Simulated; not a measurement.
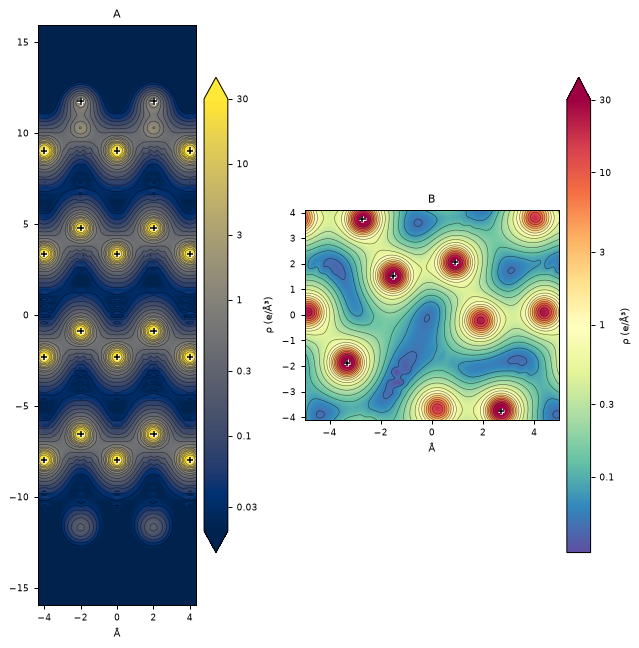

The valence pseudo-density of 2 systems, each on a plane through atoms (crosses mark nuclei in the plane).

The calculation used an electronic-structure code, DFT r2SCAN, scalar-relativistic, plane waves, PAW.

System 1: Ge$_{16}$H$_{3}$ (slab), the (010) plane of the calculation cell, a cut from vacuum to vacuum. Relaxed with some atoms or directions held in place (force components of up to 0.7 eV/Å remain).

```yaml
crystal:
  lattice:
    - [4.01170, 0.00000, 0.00000]
    - [0.00000, 8.02340, 0.00000]
    - [0.00000, 0.00000, 38.45568]
  atoms:
    - { symbol: Ge, position: [0.00000, 0.09451, 0.76779] }
    - { symbol: Ge, position: [0.00000, 0.40549, 0.76779] }
    - { symbol: Ge, position: [0.50000, 0.01550, 0.73507] }
    - { symbol: Ge, position: [0.50000, 0.48450, 0.73507] }
    - { symbol: Ge, position: [0.50000, 0.25000, 0.69418] }
    - { symbol: Ge, position: [0.50000, 0.75000, 0.70185] }
    - { symbol: Ge, position: [0.00000, 0.25000, 0.65852] }
    - { symbol: Ge, position: [0.00000, 0.75000, 0.66391] }
    - { symbol: Ge, position: [0.00000, 0.99396, 0.62438] }
    - { symbol: Ge, position: [0.00000, 0.50604, 0.62438] }
    - { symbol: Ge, position: [0.50000, 0.99535, 0.58752] }
    - { symbol: Ge, position: [0.50000, 0.50465, 0.58752] }
    - { symbol: Ge, position: [0.50000, 0.25000, 0.55155] }
    - { symbol: Ge, position: [0.50000, 0.75000, 0.54974] }
    - { symbol: Ge, position: [0.00000, 0.25000, 0.51440] }
    - { symbol: Ge, position: [0.00000, 0.75000, 0.51314] }
    - { symbol: Ge, position: [0.00000, 0.00142, 0.47689] }
    - { symbol: Ge, position: [0.00000, 0.49858, 0.47689] }
    - { symbol: Ge, position: [0.50000, 0.00104, 0.44001] }
    - { symbol: Ge, position: [0.50000, 0.49896, 0.44001] }
    - { symbol: Ge, position: [0.50000, 0.25000, 0.40294] }
    - { symbol: Ge, position: [0.50000, 0.75000, 0.40334] }
    - { symbol: Ge, position: [0.00000, 0.25000, 0.36614] }
    - { symbol: Ge, position: [0.00000, 0.75000, 0.36642] }
    - { symbol: Ge, position: [0.00000, 0.99972, 0.32943] }
    - { symbol: Ge, position: [0.00000, 0.50028, 0.32943] }
    - { symbol: Ge, position: [0.50000, 0.99981, 0.29265] }
    - { symbol: Ge, position: [0.50000, 0.50019, 0.29265] }
    - { symbol: Ge, position: [0.50000, 0.25000, 0.25590] }
    - { symbol: Ge, position: [0.50000, 0.75000, 0.25585] }
    - { symbol: Ge, position: [0.00000, 0.25000, 0.22000] }
    - { symbol: Ge, position: [0.00000, 0.75000, 0.22000] }
    - { symbol: H, position: [0.00000, 0.40321, 0.19503] }
    - { symbol: H, position: [0.00000, 0.09679, 0.19503] }
    - { symbol: H, position: [0.00000, 0.90321, 0.19503] }
    - { symbol: H, position: [0.00000, 0.59679, 0.19503] }
    - { symbol: H, position: [0.00000, 0.02778, 0.80527] }
    - { symbol: H, position: [0.00000, 0.47222, 0.80527] }
```

System 2: Ge, the (111) plane of the conventional cell. Space group P4₃2₁2; a generated structure, not necessarily the stable one; the program warned that the cutoff is below the recommended one.

```
Ge
1.0
     5.94928    0.00000    0.00000
     0.00000    5.94928    0.00000
     0.00000    0.00000    7.08638
Ge
12
Cartesian
  0.5031 0.5031 0.0000
  2.4716 3.4777 5.3148
  5.4462 5.4462 3.5432
  3.4777 2.4716 1.7716
  1.0076 2.2180 1.7323
  0.7566 3.9822 7.0470
  4.9417 3.7313 5.2755
  5.1927 1.9671 3.5039
  3.9822 0.7566 0.0393
  3.7313 4.9417 1.8109
  1.9671 5.1927 3.5825
  2.2180 1.0076 5.3541
```

> Match each panel to its system.

Panel A is system 1, Ge$_{16}$H$_{3}$: the plane holds Ge and H. Ge–Ge (2.46 Å): the density is about 0.51 e/Å³ at the midpoint. Panel B is system 2, Ge: the plane holds Ge. Ge–Ge (2.49 Å): ρ at the midpoint is about 0.48 e/Å³.

Wall time of the runs: r2SCAN cell relaxation (12 atoms), 6.4 min on 4 threads of Intel Xeon Platinum 8375C (Ice Lake); r2SCAN relaxation (38 atoms), 33 min on 8 threads of AMD EPYC 7R43 (Zen 3). Launch command of the longer: `dft run input.yaml --threads 8 --pin off --max-ram 16384MiB --backend cpu --events-out ev --progress --plain --runs-dir out`. This isn't a like-for-like benchmark. The hosts were shared, and the program was a development build.
